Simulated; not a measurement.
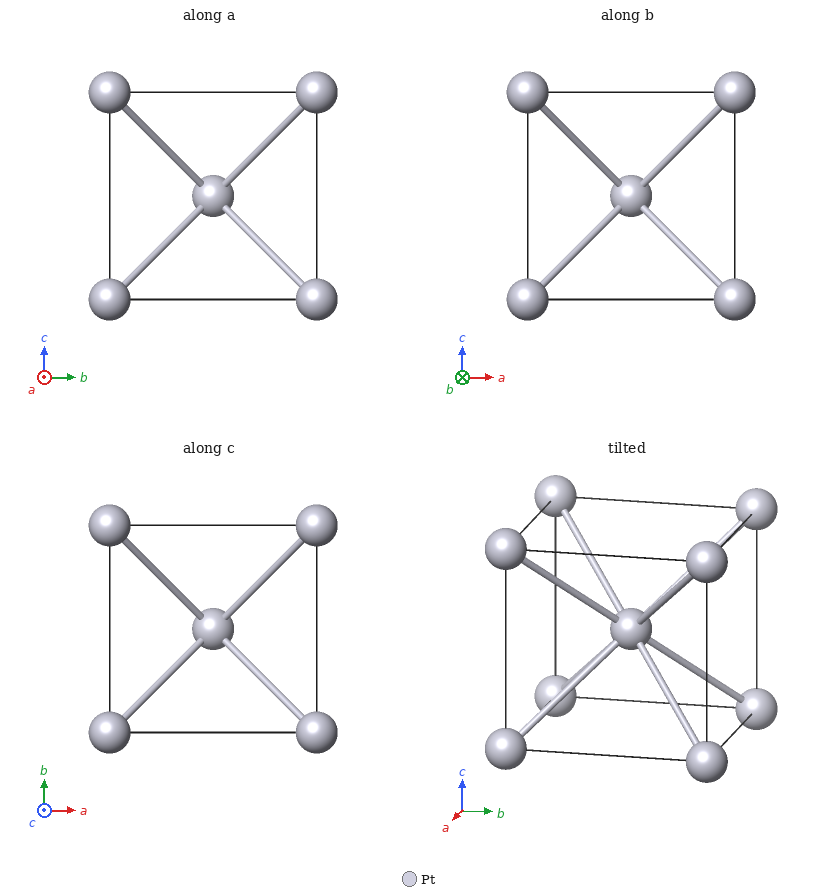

Crystal structure, ball-and-stick style, seen along the a axis, along the b axis, along the c axis and slightly off an axis. Atoms at the boundary of the conventional unit cell (the box) are drawn once for each face, edge or corner they touch.

Lattice parameters: a = 3.164 Å, b = 3.164 Å, c = 3.164 Å, α = 90.00°, β = 90.00°, γ = 90.00°.

**Give the structure in the form of a table of Wyckoff sites.**

Space group Im-3m (No. 229).
```csv
atom,site,x,y,z
Pt,2a,0.0000,0.0000,0.0000
```

The structure was taken from a structure type filled with this element by a generator (whether the element takes this form wasn't checked). The cell was then set to another volume. It was the input of a calculation with the program.

The PBE single point with spin-orbit coupling behind this took 5.3 s (wall time) on 4 threads (processor not recorded). The program was a development build.
